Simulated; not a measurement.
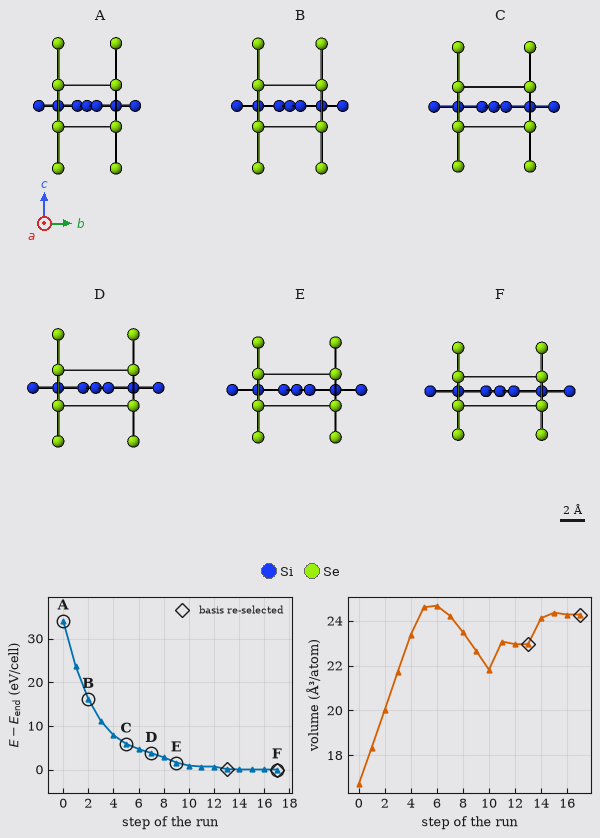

Frames of a relaxation of a crystal of Si5Se (a generated structure, set up in P6/mmm) (coarse preliminary run), marked on the history of the run. Style: ball-and-stick. Shown: the cell of the calculation, along the a axis.

These are results of DFT PBE, scalar-relativistic, plane waves, PAW, not measurements.

Input file:
```yaml
crystal:
  lattice:
    - [5.7025408, 0.0, 0.0]
    - [-2.8512704, 4.93854519, 0.0]
    - [0.0, 0.0, 3.55831182]
  atoms:
    - { symbol: Si, position: [0.5, 0.0, 0.5] }
    - { symbol: Si, position: [0.0, 0.5, 0.5] }
    - { symbol: Si, position: [0.5, 0.5, 0.5] }
    - { symbol: Si, position: [0.33333333, 0.66666667, 0.5] }
    - { symbol: Si, position: [0.66666667, 0.33333333, 0.5] }
    - { symbol: Se, position: [0.0, 0.0, 0.0] }
basis:
  ecutwfc: 420
kpoints:
  mp_grid: { grid: [6, 6, 6] }
hamiltonian:
  xc: pbe
scf:
  occupations: { method: gaussian, width: 0.1 }
  lower_state_search: "off"
output:
  forces: true
  stress: true
  eigenvalues: true
relax:
  adjacent_minimum: "off"
  f_tol: 0.04
  max_steps: 70
  cell: { stress_tol: 0.4 }
```

Run as
```bash
dft run input.yaml --threads 1 --pin off --max-ram 2560MiB --backend cpu --events-out ev --progress --plain --runs-dir out
```

Question: Describe the path.

Answer: The energy falls by 34.115 eV per cell of the calculation in 15 accepted moves (17 points after the start). All forces vanish by symmetry, so only the cell relaxes. The pressure goes from 133.21 to 0.04 GPa. The SCF was repeated twice at an unchanged geometry on a basis and grid sized afresh for the cell, which shifted the energy by 0.569 eV per cell of the calculation at most. No atom moves by more than 0.005 Å relative to the cell. Cell: a = b 5.703 → 8.253 Å (+44.7 %), c 3.558 → 2.470 Å (−30.6 %). Volume +45.4 %. Among the contacts that change: Si1–Si2 2.851 → 4.127 Å, Si1–Si1 3.558 → 2.470 Å, Se6–Se6 3.558 → 2.470 Å, Si1–Si4 1.646 → 2.382 Å. The space group stays P6/mmm (No. 191). Cost: 98 s on 1 thread of Arm Neoverse V2, with other jobs on the host, peak memory 0.41 GiB. Energy changes below include the shifts from bases selected anew. From step 0 to 2: volume +19.9 %, energy −17.956 eV per cell of the calculation. From step 2 to 5: volume +22.9 %, energy −10.253 eV per cell of the calculation. From step 5 to 7: volume −1.5 %, energy −2.132 eV per cell of the calculation. From step 7 to 9: volume −6.4 %, energy −2.172 eV per cell of the calculation. From step 9 to 17: volume +7.1 %, energy −1.602 eV per cell of the calculation.

| step | E − E(0), meV/atom | pressure, GPa | volume, Å³/atom | note |
| --- | --- | --- | --- | --- |
| 0 | 0.00 | 133.21 | 16.702 |  |
| 1 | -1749.74 | 90.81 | 18.345 |  |
| 2 | -2992.70 | 59.78 | 20.023 |  |
| 3 | -3833.37 | 37.23 | 21.726 |  |
| 4 | -4373.48 | 20.98 | 23.379 |  |
| 5 | -4701.47 | 9.66 | 24.602 |  |
| 6 | -4903.61 | 4.42 | 24.672 |  |
| 7 | -5056.75 | 2.12 | 24.224 |  |
| 8 | -5220.72 | 1.54 | 23.494 |  |
| 9 | -5418.82 | 1.93 | 22.673 |  |
| 10 | -5536.75 | 4.35 | 21.817 |  |
| 11 | -5572.19 | -0.29 | 23.074 |  |
| 12 | -5572.94 | 0.08 | 22.955 |  |
| 13 | -5667.75 | 2.98 | 22.955 | same geometry, new basis |
| 14 | -5684.00 | 0.11 | 24.118 |  |
| 15 | -5685.49 | -0.23 | 24.360 |  |
| 16 | -5685.62 | 0.04 | 24.279 |  |
| 17 | -5685.83 | 0.04 | 24.279 | same geometry, new basis |
